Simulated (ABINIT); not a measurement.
**Optical-spectrum calculation, with input and output: ZrB (part 2 of 2)**

ZrB (Pmm2, 2 atoms in the cell); Kohn-Sham DFT of a periodic cell, PBEsol, PseudoDojo NC SR PBEsol v0.4 stringent, no spin polarisation (ABINIT 10.8.3); cutoff 1034.03 eV, 8×8×10 k-mesh, fermi-dirac of 0.05 eV. The structure was built on a prototype by a generator; it need not be a known phase.

Geometry of the input (Å; fractional positions):
```
3.3063  0.0000  0.0000
0.0000  3.3548  0.0000
0.0000  0.0000  2.9433
Zr 0.0000  0.5000  0.1430
B  0.5000  0.0000  0.7685
```

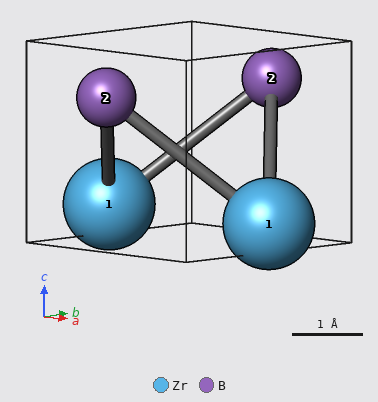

*The structure as given in the input (ball-and-stick view of the cell of the calculation, seen at an oblique angle; atoms are numbered from 1 in the order of the input). An atom can appear more than once, as a periodic image.*

Log, continued
```
     iter   Etot(hartree)      deltaE(h)  residm     vres2
 ETOT  1  -53.445062413810    -5.345E+01 8.064E-02 2.070E+02
 ETOT  2  -53.463125301774    -1.806E-02 3.166E-02 2.639E+02
 ETOT  3  -53.513456765644    -5.033E-02 3.090E-02 6.470E-01
 ETOT  4  -53.513655181592    -1.984E-04 8.313E-03 5.268E-02
 ETOT  5  -53.513666855891    -1.167E-05 6.246E-03 1.162E-03
 ETOT  6  -53.513667120097    -2.642E-07 6.413E-03 3.855E-06
 ETOT  7  -53.513667121815    -1.718E-09 1.536E-03 1.372E-07
 ETOT  8  -53.513667121872    -5.637E-11 4.189E-03 2.217E-08
 ETOT  9  -53.513667121878    -5.947E-12 5.441E-04 1.840E-10
 ETOT 10  -53.513667121878    -5.187E-13 1.084E-03 2.165E-12
 ETOT 11  -53.513667121878    -1.918E-13 1.490E-04 9.426E-14

 At SCF step   11       vres2   =  9.43E-14 < tolvrs=  1.00E-12 =>converged.

 Cartesian components of stress tensor (hartree/bohr^3)
  sigma(1 1)=  6.83229617E-04  sigma(3 2)=  0.00000000E+00
  sigma(2 2)=  6.33657769E-04  sigma(3 1)=  0.00000000E+00
  sigma(3 3)=  6.58158380E-04  sigma(2 1)=  0.00000000E+00

--- !ResultsGS
iteration_state: {dtset: 1, }
comment   : Summary of ground state results
lattice_vectors:
- [  6.2479786,   0.0000000,   0.0000000, ]
- [  0.0000000,   6.3397324,   0.0000000, ]
- [  0.0000000,   0.0000000,   5.5621114, ]
lattice_lengths: [   6.24798,    6.33973,    5.56211, ]
lattice_angles: [ 90.000,  90.000,  90.000, ] # degrees, (23, 13, 12)
lattice_volume:   2.2031808E+02
convergence: {deltae: -1.918E-13, res2:  9.426E-14, residm:  1.490E-04, diffor: null, }
etotal    :  -5.35136671E+01
entropy   :   0.00000000E+00
fermie    :   3.33078782E-01
cartesian_stress_tensor: # hartree/bohr^3
- [  6.83229617E-04,   0.00000000E+00,   0.00000000E+00, ]
- [  0.00000000E+00,   6.33657769E-04,   0.00000000E+00, ]
- [  0.00000000E+00,   0.00000000E+00,   6.58158380E-04, ]
pressure_GPa:  -1.9369E+01
xred      :
- [  0.0000E+00,   5.0000E-01,   1.4302E-01, Zr]
- [  5.0000E-01,   0.0000E+00,   7.6847E-01,  B]
cartesian_forces: # hartree/bohr
- [ -0.00000000E+00,  -0.00000000E+00,   3.84365028E-03, ]
- [ -0.00000000E+00,  -0.00000000E+00,  -3.84365028E-03, ]
force_length_stats: {min:   3.84365028E-03, max:   3.84365028E-03, mean:   3.84365028E-03, }
...

 Integrated electronic density in atomic spheres:
 ------------------------------------------------
 Atom  Sphere_radius  Integrated_density
    1        2.00000          8.38146634
    2        2.00000          2.06701727
================================================================================

 ----iterations are completed or convergence reached----

 Mean square residual over all n,k,spin=   83.880E-08; max=  14.900E-05
 reduced coordinates (array xred) for    2 atoms
       0.000000000000      0.500000000000      0.143020140000
       0.500000000000      0.000000000000      0.768466920000
 rms dE/dt=  1.2343E-02; max dE/dt=  2.1379E-02; dE/dt below (all hartree)
    1       0.000000000000      0.000000000000     -0.021378807564
    2       0.000000000000      0.000000000000      0.021378814392

 cartesian coordinates (angstrom) at end:
    1      0.00000000000000     1.67742094500000     0.42095726928976
    2      1.65314394500000     0.00000000000000     2.26186141464212

 cartesian forces (hartree/bohr) at end:
    1     -0.00000000000000    -0.00000000000000     0.00384365027596
    2     -0.00000000000000    -0.00000000000000    -0.00384365027596
 frms,max,avg= 2.2191325E-03 3.8436503E-03   0.000E+00  0.000E+00 -6.138E-10 h/b

 cartesian forces (eV/Angstrom) at end:
    1     -0.00000000000000    -0.00000000000000     0.19764844397973
    2     -0.00000000000000    -0.00000000000000    -0.19764844397973
 frms,max,avg= 1.1411238E-01 1.9764844E-01   0.000E+00  0.000E+00 -3.156E-08 e/A
 length scales=  1.000000000000  1.000000000000  1.000000000000 bohr
              =  0.529177210544  0.529177210544  0.529177210544 angstroms
 Fermi (or HOMO) energy (hartree) =   0.33308   Average Vxc (hartree)=  -0.41752
 Eigenvalues (hartree) for nkpt=  80  k points:
 kpt#   1, nband= 12, wtk=  0.01250, kpt=  0.0625  0.0625  0.0500 (reduced coord)
  -1.45805   -0.64618   -0.64564   -0.63164    0.01454    0.27240    0.28084    0.36743
   0.39449    0.45916    0.47999    0.50149
      occupation numbers for kpt#   1
   2.00000    2.00000    2.00000    2.00000    2.00000    2.00000    2.00000    0.00000
   0.00000    0.00000    0.00000    0.00000
 prteigrs : prtvol=0 or 1, do not print more k-points.

--- !EnergyTerms
iteration_state     : {dtset: 1, }
comment             : Components of total free energy in Hartree
kinetic             :  1.60199881630350E+01
hartree             :  7.75116796284216E+00
xc                  : -1.10505156256485E+01
Ewald energy        : -4.05001096972349E+01
psp_core            :  1.50389727503852E+00
local_psp           : -3.26006804993360E+01
non_local_psp       :  5.36328313367552E+00
internal            : -5.35129692876281E+01
'-kT*entropy'       : -6.97834250290972E-04
total_energy        : -5.35136671218784E+01
total_energy_eV     : -1.45618106549229E+03
band_energy         : -5.28462531047312E+00
...

 Cartesian components of stress tensor (hartree/bohr^3)
  sigma(1 1)=  6.83229617E-04  sigma(3 2)=  0.00000000E+00
  sigma(2 2)=  6.33657769E-04  sigma(3 1)=  0.00000000E+00
  sigma(3 3)=  6.58158380E-04  sigma(2 1)=  0.00000000E+00

-Cartesian components of stress tensor (GPa)         [Pressure= -1.9369E+01 GPa]
- sigma(1 1)=  2.01013093E+01  sigma(3 2)=  0.00000000E+00
- sigma(2 2)=  1.86428552E+01  sigma(3 1)=  0.00000000E+00
- sigma(3 3)=  1.93636881E+01  sigma(2 1)=  0.00000000E+00

================================================================================
== DATASET  2 ==================================================================

--- !DatasetInfo
iteration_state: {dtset: 2, }
dimensions: {natom: 2, nkpt: 80, mband: 20, nsppol: 1, nspinor: 1, nspden: 1, mpw: 2479, }
cutoff_energies: {ecut:  38.0, pawecutdg:  -1.0, }
electrons: {nelect:   1.50000000E+01, charge:   0.00000000E+00, occopt:   3.00000000E+00, tsmear:   1.83747000E-03, }
meta: {optdriver: 0, ionmov: 0, optcell: 0, iscf: -3, paral_kgb: 0, }
...

 mkfilename : getden/=0, take file _DEN from output of DATASET   1.

 Real(R)+Recip(G) space primitive vectors, cartesian coordinates (Bohr,Bohr^-1):
 R(1)=  6.2479786  0.0000000  0.0000000  G(1)=  0.1600518  0.0000000  0.0000000
 R(2)=  0.0000000  6.3397324  0.0000000  G(2)=  0.0000000  0.1577354  0.0000000
 R(3)=  0.0000000  0.0000000  5.5621114  G(3)=  0.0000000  0.0000000  0.1797878
 Unit cell volume ucvol=  2.2031808E+02 bohr^3
 Angles (23,13,12)=  9.00000000E+01  9.00000000E+01  9.00000000E+01 degrees

 getcut: wavevector=  0.0000  0.0000  0.0000  ngfft=  36  36  32
         ecut(hartree)=     38.000   => boxcut(ratio)=   2.04633
--------------------------------------------------------------------------------

================================================================================

--- !BeginCycle
iteration_state: {dtset: 2, }
solver: {iscf: -3, nstep: 120, nline: 4, wfoptalg: 0, }
tolerances: {tolwfr: 1.00E-12, }
...

     iter   Etot(hartree)      deltaE(h)  residm     vres2
 Non-SCF case, kpt    1 (  0.06250  0.06250  0.05000), residuals and eigenvalues=
  2.97E-13  1.27E-13  1.97E-13  3.79E-13  3.09E-13  1.62E-13  5.02E-13  7.72E-13
  8.34E-13  3.45E-13  3.83E-13  1.80E-13  3.22E-13  1.83E-13  6.00E-13  5.60E-13
  5.47E-11  7.30E-13  1.78E-06  3.83E-06
 -1.4580E+00 -6.4618E-01 -6.4564E-01 -6.3164E-01  1.4535E-02  2.7240E-01
  2.8084E-01  3.6743E-01  3.9449E-01  4.5916E-01  4.7999E-01  5.0148E-01
  5.2413E-01  6.3424E-01  7.8871E-01  8.4436E-01  9.2189E-01  9.4250E-01
  1.0281E+00  1.0374E+00
 prteigrs : prtvol=0 or 1, do not print more k-points.

--- !ResultsGS
iteration_state: {dtset: 2, }
comment   : Summary of ground state results
lattice_vectors:
- [  6.2479786,   0.0000000,   0.0000000, ]
- [  0.0000000,   6.3397324,   0.0000000, ]
- [  0.0000000,   0.0000000,   5.5621114, ]
lattice_lengths: [   6.24798,    6.33973,    5.56211, ]
lattice_angles: [ 90.000,  90.000,  90.000, ] # degrees, (23, 13, 12)
lattice_volume:   2.2031808E+02
convergence: {deltae:  0.000E+00, res2:  0.000E+00, residm:  9.992E-13, diffor:  0.000E+00, }
etotal    :  -5.35136671E+01
entropy   :   0.00000000E+00
fermie    :   3.33078783E-01
cartesian_stress_tensor: null
pressure_GPa: null
xred      :
- [  0.0000E+00,   5.0000E-01,   1.4302E-01, Zr]
- [  5.0000E-01,   0.0000E+00,   7.6847E-01,  B]
cartesian_forces: null
force_length_stats: {min: null, max: null, mean: null, }
...

 Integrated electronic density in atomic spheres:
 ------------------------------------------------
 Atom  Sphere_radius  Integrated_density
    1        2.00000          8.38146634
    2        2.00000          2.06701725
================================================================================

 ----iterations are completed or convergence reached----

 Mean square residual over all n,k,spin=   48.785E-14; max=  99.923E-14
 reduced coordinates (array xred) for    2 atoms
       0.000000000000      0.500000000000      0.143020140000
       0.500000000000      0.000000000000      0.768466920000

 cartesian coordinates (angstrom) at end:
    1      0.00000000000000     1.67742094500000     0.42095726928976
    2      1.65314394500000     0.00000000000000     2.26186141464212
 length scales=  1.000000000000  1.000000000000  1.000000000000 bohr
              =  0.529177210544  0.529177210544  0.529177210544 angstroms
 Eigenvalues (hartree) for nkpt=  80  k points:
 kpt#   1, nband= 20, wtk=  0.01250, kpt=  0.0625  0.0625  0.0500 (reduced coord)
  -1.45805   -0.64618   -0.64564   -0.63164    0.01454    0.27240    0.28084    0.36743
   0.39449    0.45916    0.47999    0.50148    0.52413    0.63424    0.78871    0.84436
   0.92189    0.94250    1.02809    1.03737
      occupation numbers for kpt#   1
   2.00000    2.00000    2.00000    2.00000    2.00000    2.00000    2.00000    0.00000
   0.00000    0.00000    0.00000    0.00000    0.00000    0.00000    0.00000    0.00000
   0.00000    0.00000    0.00000    0.00000
 prteigrs : prtvol=0 or 1, do not print more k-points.

--- !EnergyTerms
iteration_state     : {dtset: 2, }
comment             : Components of total free energy in Hartree
kinetic             :  1.60199880921830E+01
hartree             :  7.75116796284216E+00
xc                  : -1.10505156256485E+01
Ewald energy        : -4.05001096972349E+01
psp_core            :  1.50389727503852E+00
local_psp           : -3.26006804993360E+01
non_local_psp       :  5.36328316538723E+00
internal            : -5.35129693267684E+01
'-kT*entropy'       : -6.97834235425516E-04
total_energy        : -5.35136671610039E+01
...

--- !EnergyTermsDC
iteration_state     : {dtset: 2, }
comment             : '"Double-counting" decomposition of free energy'
band_energy         : -5.28462531548935E+00
Ewald energy        : -4.05001096972349E+01
psp_core            :  1.50389727503852E+00
xc_dc               : -9.23213154995672E+00
internal            : -5.35129692876424E+01
'-kT*entropy'       : -6.97834235425516E-04
total_energy_dc     : -5.35136671218778E+01
...

================================================================================
== DATASET  3 ==================================================================

--- !DatasetInfo
iteration_state: {dtset: 3, }
dimensions: {natom: 2, nkpt: 80, mband: 16, nsppol: 1, nspinor: 1, nspden: 1, mpw: 2479, }
cutoff_energies: {ecut:  38.0, pawecutdg:  -1.0, }
electrons: {nelect:   1.50000000E+01, charge:   0.00000000E+00, occopt:   3.00000000E+00, tsmear:   1.83747000E-03, }
meta: {optdriver: 8, wfk_task: 7, }
...

 mkfilename : getwfk/=0, take file _WFK from output of DATASET   2.

--------------------------------------------------------------------------------

 Computation of velocity matrix elements (DDK)

 Parameters extracted from the Abinit header:
    ecut:     38.0
    nkpt:    640
    mband:   20
    nsppol:  1
    nspinor: 1
    useylm:  0
    inclvkb: 2
    bmin: 1, bmax: 20
    Computing diagonal and off-diagonal matrix elements
    Between band index bmin: 1, bmax: 20

== END DATASET(S) ==============================================================
================================================================================

 -outvars: echo values of variables after computation  --------
            acell      1.0000000000E+00  1.0000000000E+00  1.0000000000E+00 Bohr
           etotal1    -5.3513667122E+01
           etotal2    -5.3513667122E+01
           etotal3     0.0000000000E+00
            fcart1    -0.0000000000E+00 -0.0000000000E+00  3.8436502760E-03
                      -0.0000000000E+00 -0.0000000000E+00 -3.8436502760E-03
            fcart3     0.0000000000E+00  0.0000000000E+00  0.0000000000E+00
                       0.0000000000E+00  0.0000000000E+00  0.0000000000E+00
            rprim      6.2479786055E+00  0.0000000000E+00  0.0000000000E+00
                       0.0000000000E+00  6.3397323678E+00  0.0000000000E+00
                       0.0000000000E+00  0.0000000000E+00  5.5621113898E+00
           strten1     6.8322961666E-04  6.3365776853E-04  6.5815838050E-04
                       0.0000000000E+00  0.0000000000E+00  0.0000000000E+00
           strten3     0.0000000000E+00  0.0000000000E+00  0.0000000000E+00
                       0.0000000000E+00  0.0000000000E+00  0.0000000000E+00
           xangst      0.0000000000E+00  1.6774209450E+00  4.2095726929E-01
                       1.6531439450E+00  0.0000000000E+00  2.2618614146E+00
             xred      0.0000000000E+00  5.0000000000E-01  1.4302014000E-01
                       5.0000000000E-01  0.0000000000E+00  7.6846692000E-01
 Calculation completed.
```

Results in brief

```json
{"quantity": "outcome", "value": "converged"}
{"quantity": "space group (tolerance 0.01 Å)", "value": "Pmm2 (25)"}
{"quantity": "electrons treated", "value": "15"}
{"quantity": "free energy", "value": "−1456.1811 eV"}
{"quantity": "Fermi energy", "value": "9.064 eV"}
{"quantity": "pressure", "value": "−19.37 GPa"}
{"quantity": "largest force (length of the vector)", "value": "0.198 eV/Å"}
{"quantity": "hardware", "value": "1 thread of Arm Neoverse V1, 24 GiB of memory available, shared host"}
{"quantity": "wall time", "value": "2.5 min"}
{"quantity": "peak memory", "value": "0.58 GiB"}
```

Notes

Points of doubt noted for this run: no intraband term. The cell is under a tension of 19.4 GPa at this level, so it is not at its equilibrium volume.
